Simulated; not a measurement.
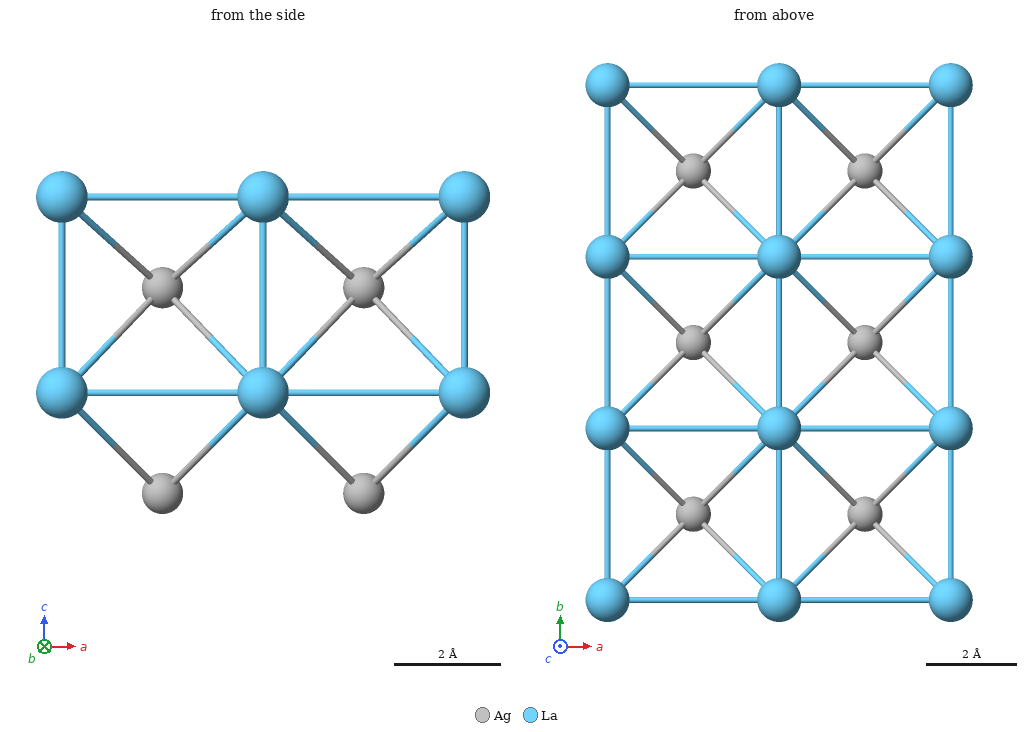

A ball-and-stick picture of a periodic slab, seen from the side and from above. The surface normal points up in side views; the vacuum is left out. 2×3 cells are drawn in the plane, with atoms at the edges repeated.

The cell holds 2 La, 2 Ag. The slab was cut from bulk LaAg (Pm-3m).

Question: Which elements lie outermost on each side?

Answer: The top face ends in La, the bottom face in Ag. The faces differ, so the slab can carry a dipole.

Question: Give the thickness from the bottom atom to the top atom.

Answer: About 6 Å from the lowest to the highest atom.

Question: Count the planes and say what each contains, starting at the top.

Answer: Four planes: La / Ag / La / Ag.

Question: Index the surface.

Answer: (1 0 0).

Results below were computed with an electronic-structure code, DFT PBE, scalar-relativistic, plane waves, PAW; the settings were a basis cut at 420 eV, an 8×8×1 sampling of the Brillouin zone, Gaussian smearing of 0.1 eV, no spin polarisation.

Question: How large is the work function at the top and at the bottom?

Answer: 2.81 eV at the top and 3.90 eV at the bottom.

Starting structure: a structure type filled with these elements by a generator (whether the compound takes this form wasn't checked); a slab was cut from it. The atoms were relaxed in a fixed cell with DFT PBE, scalar-relativistic, plane waves, PAW, but for two held in place.

Timing: the PBE relaxation behind this (4 atoms in its input) took 24 s of wall time on 4 threads of Arm Neoverse V1, with a peak memory of 0.69 GiB. Command: `dft run input.yaml --threads 4 --pin off --max-ram 10240MiB --backend cpu --events-out ev --progress --plain --runs-dir out`. The host was shared with other jobs. The program was a development build.
